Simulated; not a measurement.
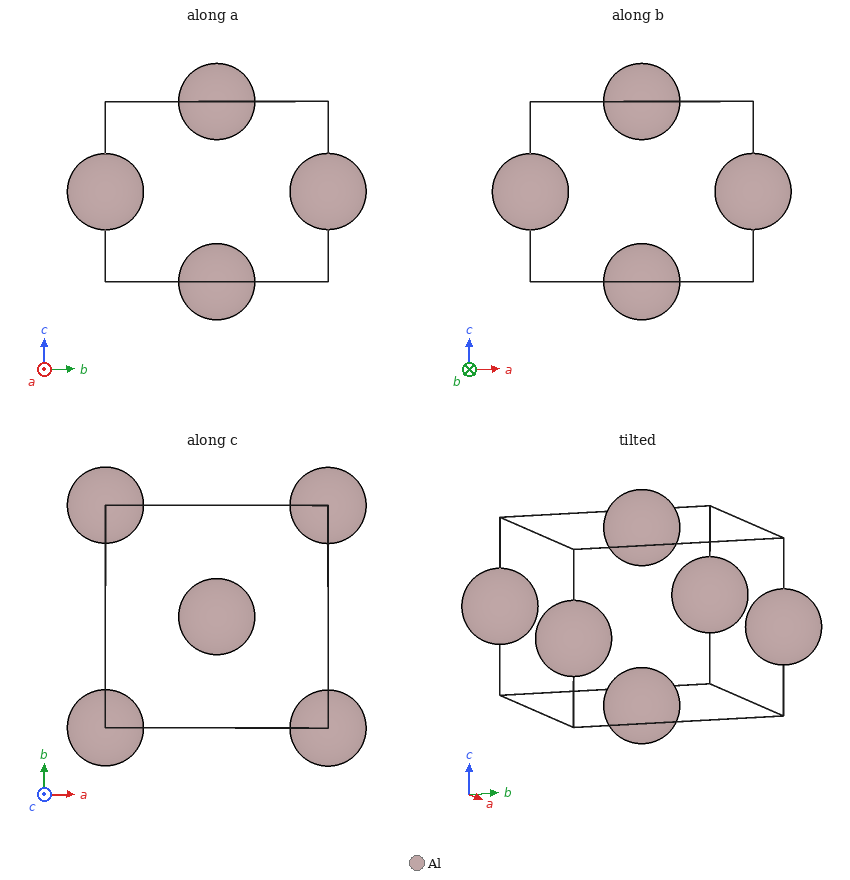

The crystal in a spheres-only representation, seen along the a axis, along the b axis, along the c axis and slightly off an axis. Atoms at the boundary of the drawn cell (a repeat of the simulation cell) (the box) are drawn once for each face, edge or corner they touch.

Lattice parameters: a = 3.4770 Å, b = 3.4770 Å, c = 2.8145 Å, α = 89.941°, β = 89.941°, γ = 90.076°.

Q: Give the structure in the form of a CIF in P1 with every atom of the cell.

A:
```cif
data_structure
_symmetry_space_group_name_H-M 'P 1'
_symmetry_Int_Tables_number 1
_cell_length_a 3.4770
_cell_length_b 3.4770
_cell_length_c 2.8145
_cell_angle_alpha 89.941
_cell_angle_beta 89.941
_cell_angle_gamma 90.076
_cell_volume 34.03
loop_
_atom_site_label
_atom_site_type_symbol
_atom_site_fract_x
_atom_site_fract_y
_atom_site_fract_z
_atom_site_occupancy
Al1 Al 0.0000 0.0000 0.5000 1
Al2 Al 0.5000 0.5000 0.0000 1
```

Its origin is a structure type filled with this element by a generator (whether the element takes this form wasn't checked). What is shown is the relaxed result from the program, DFT PBE, scalar-relativistic, plane waves, PAW.

The PBE cell relaxation behind this needed 3.2 min of wall time on one thread of Arm Neoverse V2, with a peak memory of 0.83 GiB. Command: `dft run input.yaml --threads 1 --pin off --max-ram 2560MiB --backend cpu --events-out ev --progress --plain --runs-dir out`. The host was shared with other jobs. The program was a development build.
